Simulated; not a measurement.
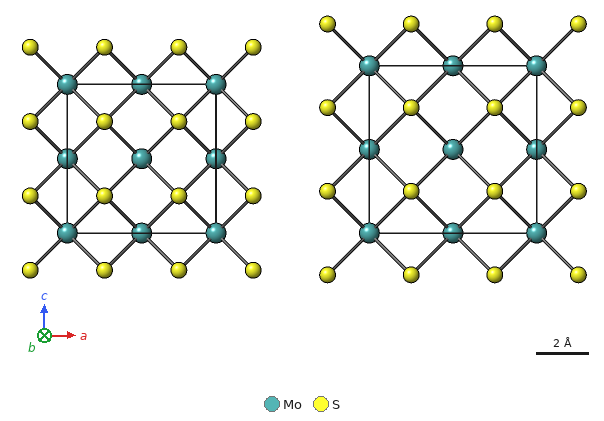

Two geometries of solid MoS₂ (built on the fluorite type), drawn at one scale. One is the start of a relaxation, the other its converged end. Style: ball-and-stick. Shown: the conventional cell (4 times the calculation's cell), along the b axis. Lengths and directions refer to the drawn axes.

Level of theory: DFT, PBEsol, plane waves, PAW. Settings: plane-wave cutoff 420 eV; k-point mesh 6 × 6 × 6; occupations fermi dirac; smearing width 0.03 eV; no spin polarisation; cell and atoms relaxed; force threshold 0.01 eV/Å; at most 120 steps.

Which geometry has the lower energy?

Answer. The left one is the relaxed one. After 4 accepted moves (5 points after the start) the energy has fallen by 737 meV per atom. All forces vanish by symmetry, so only the cell relaxes. The pressure goes from −24.61 to 0.03 GPa. The SCF was repeated once at an unchanged geometry on a basis and grid sized afresh for the cell, which shifted the energy by 0.4 meV per atom at most. The atoms keep their places relative to the cell (all moves are under 0.005 Å). The volume changes by −29.7 %, with a = b = c 6.527 → 5.802 Å (−11.1 %). Near-neighbour distances that change, for instance: S–S 3.264 → 2.901 Å, Mo–S 2.826 → 2.513 Å. The space group stays Fm-3m (No. 225).

Time and hardware: the PBEsol relaxation behind this (3 atoms in its input) took 3.5 s of wall time on 2 threads of Arm Neoverse V2, with a peak memory of 0.33 GiB. Command: `dft run input.yaml --threads 2 --pin off --max-ram 2211MiB --backend cpu --events-out ev --progress --plain --runs-dir out`. The host was shared with other jobs. The program was a development build.
